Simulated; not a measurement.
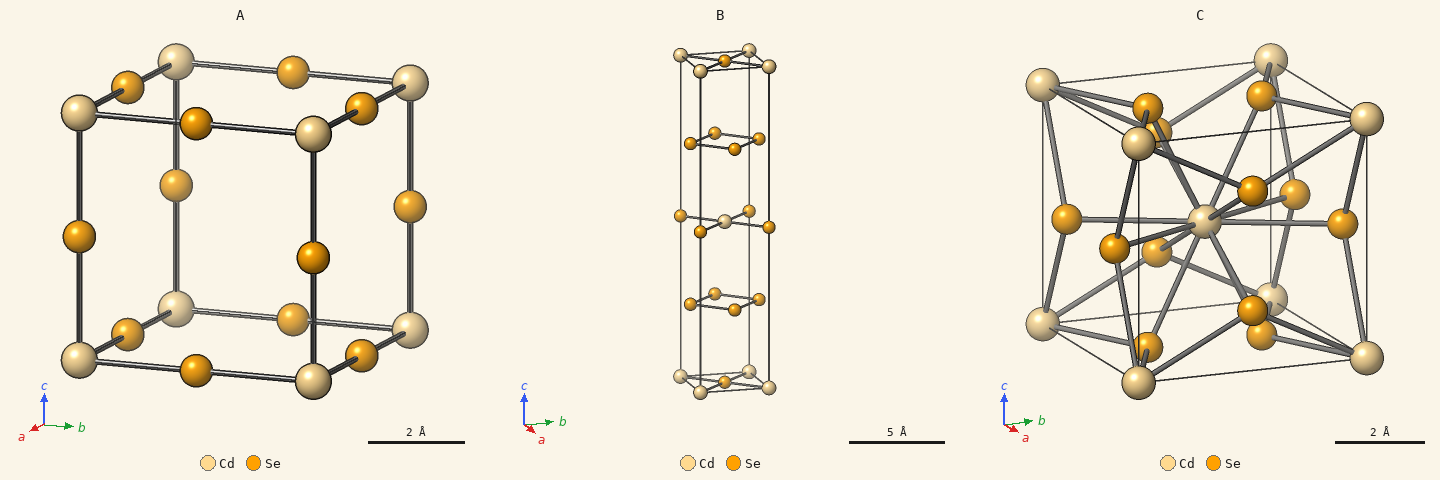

Three structures of CdSe3, each relaxed to rest (conventional cells in solid outline, small ones repeated, each panel with its own scale). Method: DFT PBE, scalar-relativistic, plane waves, PAW, without spin polarisation.

> Name the structure in each panel.

A: ReO₃ type, Pm-3m; B: 8 atoms a cell on a body-centred tetragonal lattice, I4/mmm; C: Cr₃Si (A15) type, Pm-3n.

> Rank them by energy, lowest first.

B, then C (+379 meV/atom) and A (+723 meV/atom), energies at zero smearing.

> Collect the results in a table.

| panel | structure | E − E(lowest) (meV/atom) | volume (Å³/atom) | gap (eV) |
| --- | --- | --- | --- | --- |
| B | I4/mmm | 0 | 31.3 | metal |
| C | Pm-3n | 379 | 22.1 | metal |
| A | Pm-3m | 723 | 37.1 | metal |

Some of these may be structure types tried for this composition rather than known phases, and the most stable form need not be among them. Gaps are taken on the k-mesh, the band path or extra points of each run.

Time and hardware: 3 timed runs behind this (PBE cell relaxation; inputs of 4 to 8 atoms) needed 64 s to 20 min of wall time each, on one thread of Arm Neoverse V1. The hosts were shared, and the program was a development build.
